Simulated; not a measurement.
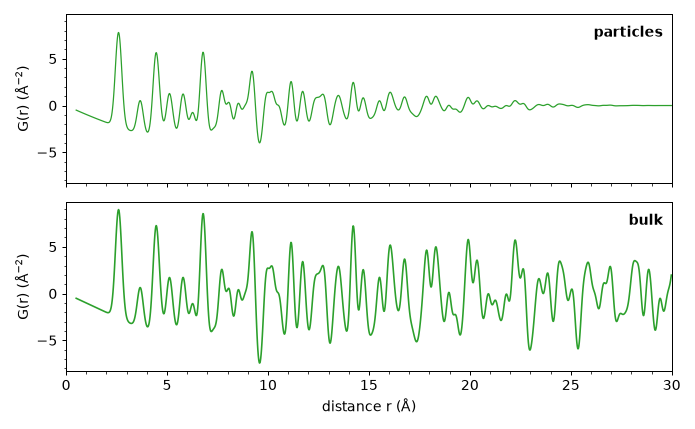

Simulated X-ray pair distribution function, G(r) = R(r)/r − 4πρ₀r, summed over the atomic distances of the structure with each pair weighted by the product of the atomic numbers (X-ray weights at Q = 0); every distance is a Gaussian of σ = 0.15 Å, for spherical particles of Fe with the bulk structure: the bulk G(r) is multiplied by the envelope of a sphere of diameter D, 1 − 3r/2D + r³/2D³, with no surface relaxation. The number density is 0.08 atoms per Å³. It is based on coordinates from a relaxation with DFT, BLYP, plane waves (420 eV) with PAW, scalar-relativistic; the starting structure was generated, so it need not be a known form of this composition.

**Estimate the particle diameter.**

About 30 Å (3.0 nm): the signal is half of the bulk amplitude at r ≈ 10.4 Å and vanishes at r = D, fading from view somewhat earlier.

**Roughly how many atoms does one particle hold?**

About 1100 (number density 0.08 Å⁻³ times πD³/6).

Cost: the BLYP relaxation behind this (4 atoms in its input) took 49 s of wall time on 2 threads of Intel Xeon 6975P-C (Granite Rapids). The command was `dft run input.yaml --threads 2 --pin off --max-ram 5120MiB --backend cpu --events-out ev --progress --plain --runs-dir out`. The host was shared, and the program was a development build.
